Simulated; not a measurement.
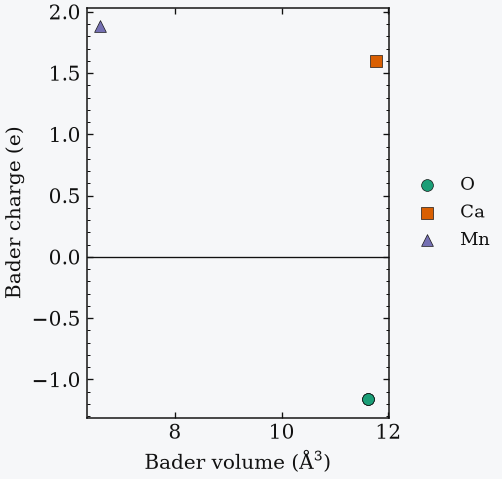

Bader charges of the atoms (positive: electrons lost), against the volumes of their basins. System: CaMnO₃, space group Pm-3m, 5 atoms in the cell. Level of theory: DFT with PBE, PAW plane waves, spin-polarised, 6×6×6 k mesh.

The Bader charges are Mn +1.88 e, Ca +1.60 e and O −1.16 e. Summed over the cell, Mn gives up most (1.9 e) and O takes most (3.5 e). Ca has the largest basins, 11.8 Å³ on average, and Mn the smallest, 6.6 Å³.

The structure was built from a prototype or by substitution, so it need not be a known phase.

The run behind this (5 atoms in its input) needed 34 s on one thread (processor not recorded). The program was a development build.
